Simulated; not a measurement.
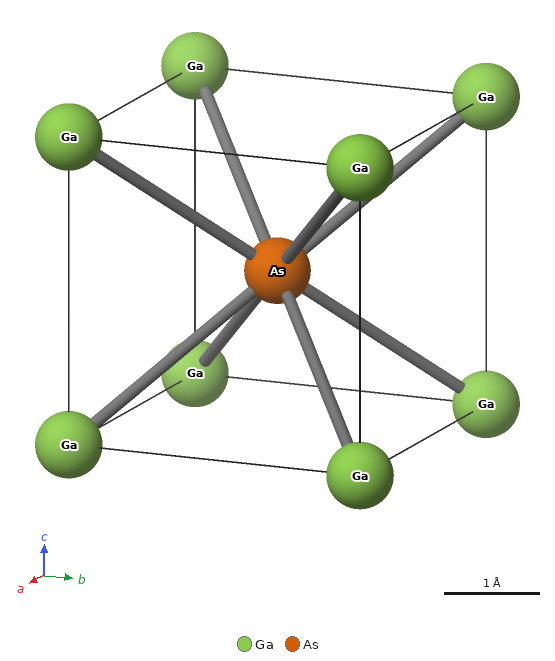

Lattice vibrations of crystalline GaAs (a generated structure) at a fixed volume, space group Pm-3m (No. 221), at the zone centre. Style: ball-and-stick. Shown: the cell of the calculation, from a free direction.

All numbers below come from DFT PBEsol, scalar-relativistic, plane waves, PAW. (plane-wave cutoff 420 eV; k-point mesh 12 × 12 × 12; occupations fermi dirac; smearing width 0.15 eV; no spin polarisation)

The frequencies depend somewhat on the k-mesh and the smearing.

Q: Give the spectrum at this point.

A: The calculation's cell holds 2 atoms, so there are 3 optical modes, in 1 level. The optical modes span T₁u. No level is unstable.

| level | symmetry | frequency (cm⁻¹) | activity |
| --- | --- | --- | --- |
| 1 | T₁u | 82 | infrared-active |

In this calculation the crystal has no gap, so free carriers would screen its infrared response.

The modes drawn as arrows (one member of each degenerate set):

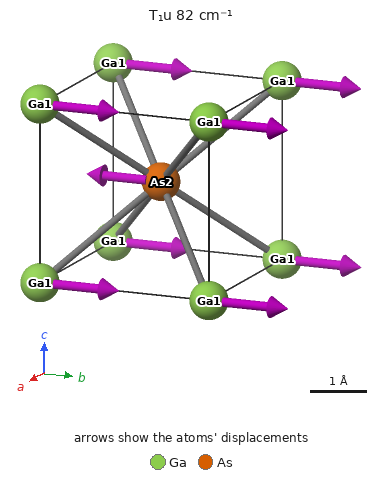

The PBEsol phonon run behind this took 37 s (wall time) on one thread of Arm Neoverse V2, with a peak memory of 0.69 GiB. Launch command: `dft run input.yaml --threads 1 --pin off --max-ram 1228MiB --backend cpu --events-out ev --progress --plain --runs-dir out`. The host was shared with other jobs. The program was a development build.
